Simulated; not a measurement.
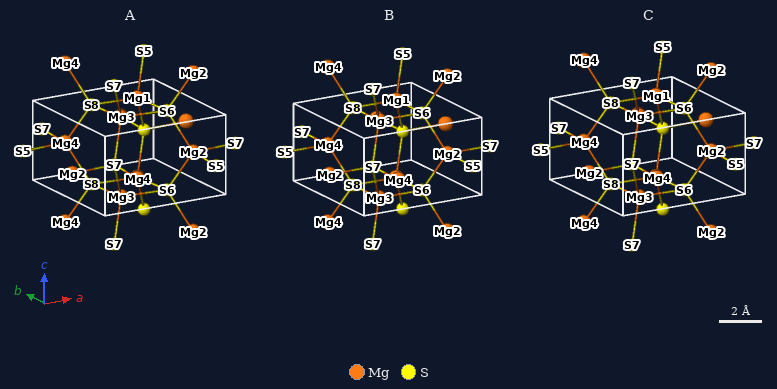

3 geometries from one relaxation of crystalline MgS (a generated structure, set up in P4_2/mnm) (coarse preliminary run), in shuffled order. Style: ball-and-stick. Shown: the cell of the calculation, from a free direction.

The calculation used an electronic-structure code, DFT PBE, scalar-relativistic, plane waves, PAW. Set-up: plane-wave cutoff 420 eV; k-point mesh 4 × 4 × 4; occupations gaussian; smearing width 0.1 eV; no spin polarisation; cell and atoms relaxed; force threshold 0.04 eV/Å; at most 70 steps.

Q: Order the frames from highest to lowest energy.

A: B, A, C. They are steps 0, 1, 4, at +0.576 eV per cell of the calculation, +0.112 eV per cell of the calculation relative to the last. Over 3 accepted moves (4 points after the start) the energy falls by 0.576 eV per cell of the calculation. Largest force component: 0.27 eV/Å at the start, 0.029 eV/Å at the end. Pressure: 8.18 GPa at the start and 0.02 GPa at the end. At 1 point the geometry stayed and the basis and grid were re-selected for the new cell (energy shift of 0.8 meV per cell of the calculation at most each time). The largest moves relative to the cell, 0.082 Å, are those of Mg1, Mg2, Mg3 and Mg4. Mg1 goes along [−1 −1 0]. Largest moves by element: Mg 0.082 Å, S 0.058 Å. Cell: a = b 6.618 → 6.862 Å (+3.7 %), c 3.909 → 4.092 Å (+4.7 %). Volume +12.6 %. Some distances before and after: Mg1–S5 2.329 → 2.444 Å, Mg1–S6 2.414 → 2.488 Å. Bond angles that change, for instance: Mg1–S6–Mg3 90.0° → 85.4°, S5–Mg2–S7 90.0° → 94.6°. The space group stays P4_2/mnm (No. 136).

The PBE cell relaxation behind this (8 atoms in its input) took 20 s of wall time on one thread of AMD EPYC 9R14 (Zen 4), with a peak memory of 0.5 GiB. The command was `dft run input.yaml --threads 1 --pin off --max-ram 2560MiB --backend cpu --events-out ev --progress --plain --runs-dir out`. The host was shared, so the time is rough. The program was a development build.
